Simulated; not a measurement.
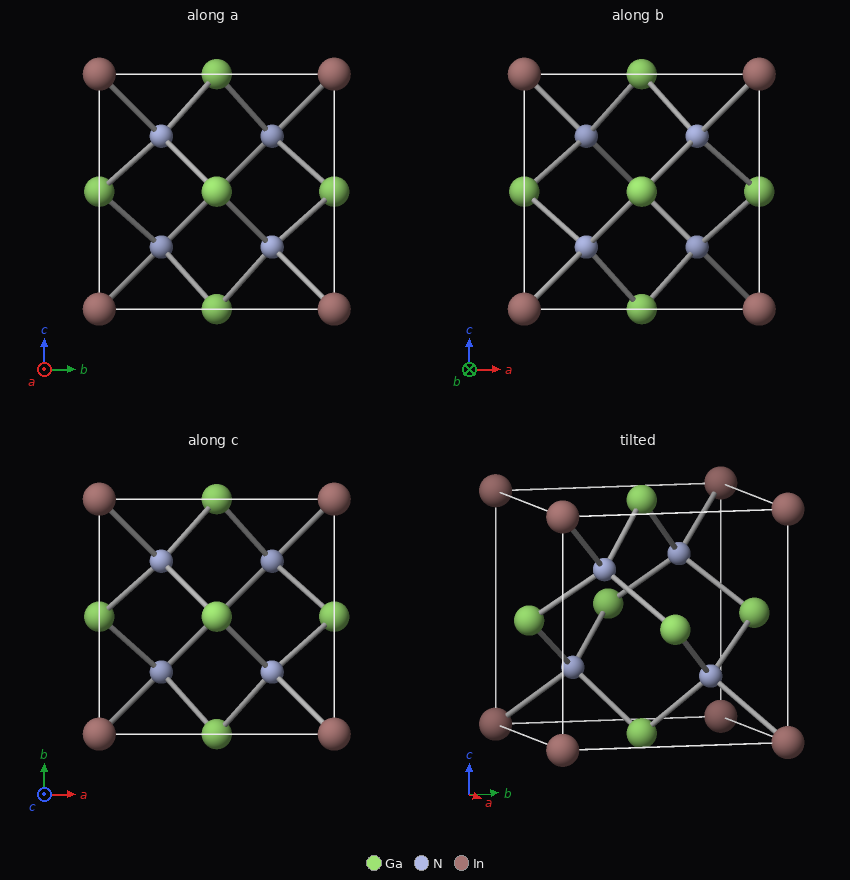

The structure above is drawn in ball-and-stick style and viewed along the a axis, along the b axis, along the c axis and slightly off an axis. The parallelepiped is the conventional unit cell.

Lattice parameters: a = 4.6734 Å, b = 4.6734 Å, c = 4.6734 Å, α = 90.000°, β = 90.000°, γ = 90.000°.

Transcribe the picture into a CIF in P1 with every atom of the cell, with free fractional coordinates to two decimals.

```cif
data_structure
_symmetry_space_group_name_H-M 'P 1'
_symmetry_Int_Tables_number 1
_cell_length_a 4.6734
_cell_length_b 4.6734
_cell_length_c 4.6734
_cell_angle_alpha 90.000
_cell_angle_beta 90.000
_cell_angle_gamma 90.000
_cell_volume 102.07
loop_
_atom_site_label
_atom_site_type_symbol
_atom_site_fract_x
_atom_site_fract_y
_atom_site_fract_z
_atom_site_occupancy
Ga1 Ga 0.00 0.50 0.50 1
N1 N 0.26 0.74 0.74 1
Ga2 Ga 0.50 0.00 0.50 1
N2 N 0.74 0.26 0.74 1
Ga3 Ga 0.50 0.50 0.00 1
N3 N 0.74 0.74 0.26 1
In1 In 0.00 0.00 0.00 1
N4 N 0.26 0.26 0.26 1
```

Starting structure: a structure type filled with these elements by a generator (whether the compound takes this form wasn't checked). The picture shows the end point of a geometry optimisation with the program, DFT, PBE, plane waves, PAW.

Time and hardware: the PBE relaxation behind this (8 atoms in its input) took 9.2 s (wall time) on 4 threads of Intel Xeon 6975P-C (Granite Rapids), with a peak memory of 0.48 GiB. The command was `dft run input.yaml --threads 4 --pin off --max-ram 6451MiB --backend cpu --events-out ev --progress --plain --runs-dir out`. The host was shared, so the time is rough. The program was a development build.
